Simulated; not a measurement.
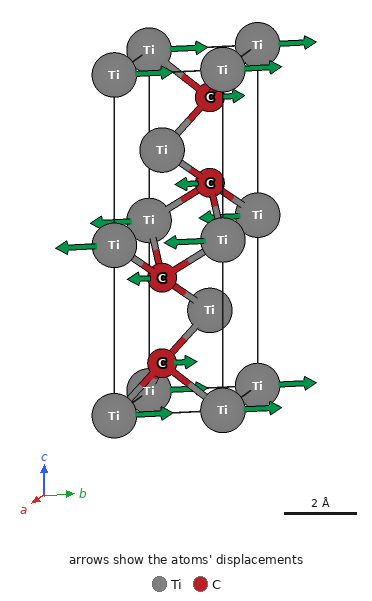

The lowest optical mode of solid TiC (a generated structure), space group P6₃/mmc (No. 194), at the zone centre. Displacements are drawn as green arrows; their common scale and sign are arbitrary. A ball-and-stick model of the cell of the calculation, seen slightly off an axis.

Computed with DFT PBE, scalar-relativistic, plane waves, PAW.

Input file:
```yaml
crystal:
  lattice:
    - [3.099382537, -2.89e-08, 0.0]
    - [-1.5496912435, 2.6841440275, 0.0]
    - [0.0, 0.0, 9.8002013775]
  atoms:
    - { symbol: Ti, position: [0.6666666667, 0.3333333333, 0.75] }
    - { symbol: Ti, position: [0.0, 0.0, 0.0] }
    - { symbol: Ti, position: [0.3333333333, 0.6666666667, 0.25] }
    - { symbol: Ti, position: [0.0, 0.0, 0.5] }
    - { symbol: C, position: [0.3333333333, 0.6666666667, 0.8755775903] }
    - { symbol: C, position: [0.6666666667, 0.3333333333, 0.1244224097] }
    - { symbol: C, position: [0.6666666667, 0.3333333333, 0.3755775903] }
    - { symbol: C, position: [0.3333333333, 0.6666666667, 0.6244224097] }
basis:
  ecutwfc: 420
kpoints:
  mp_grid: { grid: [12, 12, 4] }
hamiltonian:
  xc: pbe
scf:
  occupations: { method: fermi_dirac, width: 0.15 }
output:
  eigenvalues: true
phonons:
  method: dfpt
  eigenvectors: true
  qmesh: [3, 3, 1]
  temperatures: { t_max: 1000, t_step: 100 }
  qpath:
    path:
      - [[0.0, 0.0, 0.0], [0.5, 0.0, 0.0], [0.33333333, 0.33333333, 0.0], [0.0, 0.0, 0.0], [0.0, 0.0, 0.5], [0.5, 0.0, 0.5], [0.33333333, 0.33333333, 0.5], [0.0, 0.0, 0.5]]
      - [[0.5, 0.0, 0.5], [0.5, 0.0, 0.0]]
      - [[0.33333333, 0.33333333, 0.5], [0.33333333, 0.33333333, 0.0]]
    npoints: 8
```

Run as
```bash
dft run input.yaml --threads 4 --pin off --max-ram 8192MiB --backend cpu --events-out ev --progress --plain --runs-dir out
```

The frequencies depend somewhat on the k-mesh and the smearing.

Question: Is this crystal at a minimum with respect to the drawn distortion?

Answer: Yes: this softest mode has a real frequency, and so have all others here. That speaks for this wave vector alone: the rest of the zone isn't judged here. This is the E₂u mode (doubly degenerate; one member of the set is drawn) at 22.8 meV, the lowest optical level, silent by symmetry (neither infrared- nor Raman-active). The Ti (2c) atoms stay at rest; atoms of one kind move against one another, with no net shift of any sublattice; the kinetic energy is shared as Ti 86 %, C 14 %.

Time and hardware: a run of the PBE phonon calculation behind this took 8.2 min on 4 threads of Arm Neoverse V1, with a peak memory of 2.8 GiB. The host was shared, so the time is rough. The program was a development build.
